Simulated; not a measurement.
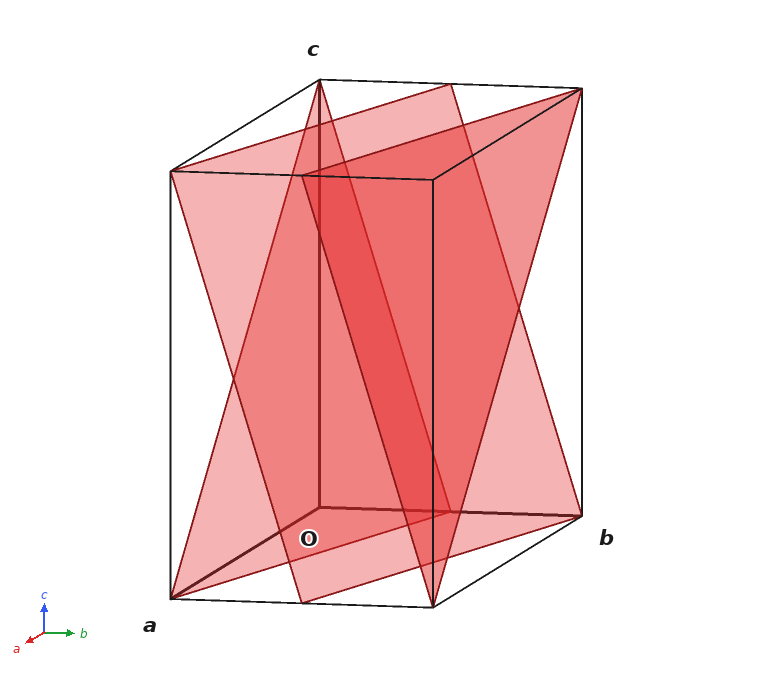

Every member of one family of equally spaced planes, hx + ky + lz = a whole number, that cuts the unit cell is shaded (one member passes through the origin O, touching the cell only at an edge or corner). Crystal: Cr, the end point of a relaxation with the program, DFT, PBE, PAW with the program's default frozen-core files, scalar-relativistic; the starting structure was generated, so it need not be a known form of this composition. Geometry calculated from the standardised cell; symmetry tolerance 0.002 Å.

a = 2.485 Å, b = 2.485 Å, c = 4.456 Å, α = 90.00°, β = 90.00°, γ = 120.00°.

Q: Which (hkl) family is drawn?

A: (1 2 1), in four indices (1 2 −3 1); the opposite sign names the same planes. The member next to the origin meets the axes a at 1, b at 1/2, c at 1.

Q: What is the spacing?

A: d = 0.800 Å.

The run behind this (2 atoms in its input) needed 55 s of wall time on one thread (processor not recorded). The program was a development build.
